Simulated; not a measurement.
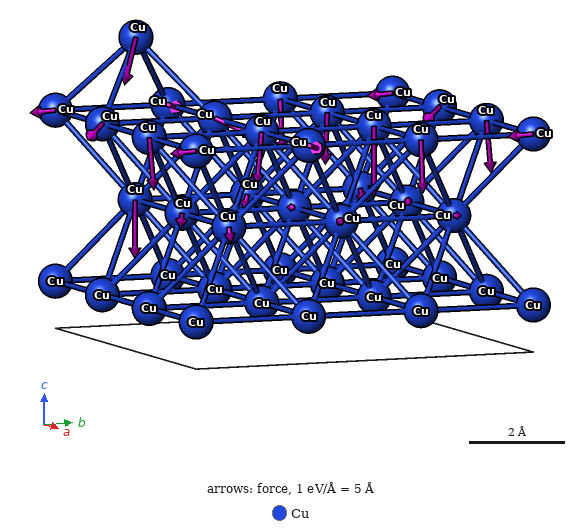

Starting geometry of a slab of composition Cu with the computed forces as purple arrows. The picture is a ball-and-stick view of the cell of the calculation, outlined in the plane, without the vacuum, seen slightly off an axis.

It is Cu on Cu(100), set down by a guess. The run was meant to prepare an end point of a later path (adatom hop) calculation, from a guessed geometry; whether the relaxed structure still is that end point isn't judged here. 9 atoms are held fixed.

Method: DFT PBE, scalar-relativistic, plane waves, PAW. Set-up: plane-wave cutoff 420 eV; k-point mesh 3 × 3 × 1; occupations gaussian; smearing width 0.1 eV; no spin polarisation; atoms relaxed in a fixed cell; force threshold 0.02 eV/Å; at most 60 steps.

Question: Is this structure relaxed? If not, where do the atoms go?

Answer: It isn't relaxed: the largest force vector, on a Cu atom, is 0.30 eV/Å. The atoms end up moving mostly along the starting forces (cosine between the two patterns 0.85). The energy falls by 0.124 eV per cell of the calculation in 2 accepted moves (3 points after the start). Largest force component: 0.3 eV/Å at the start, 0.008 eV/Å at the end. 1 step only repeated the SCF at the same geometry. The atom that moves furthest is a Cu atom (0.14 Å at 8° to the normal (−c side)). The lattice vectors keep their values. Some distances before and after: Cu–Cu 2.567 → 2.523 Å, Cu–Cu 2.567 → 2.610 Å, Cu–Cu 2.458 → 2.419 Å, Cu–Cu 2.437 → 2.419 Å. Among the angles between lasting bonds that change: Cu–Cu–Cu 96.0° → 99.5°, Cu–Cu–Cu 63.3° → 65.3°.

Limits of the set-up: the periodic images lie only 7.7 Å apart, so the values are limited by the cell's size.

Time and hardware: the PBE relaxation behind this (28 atoms in its input) needed 44 s of wall time on 8 threads (processor not recorded). Command: `dft run input.yaml --threads 8 --pin off --max-ram 20480MiB --backend cpu --events-out ev --progress --plain --runs-dir out`. The program was a development build.
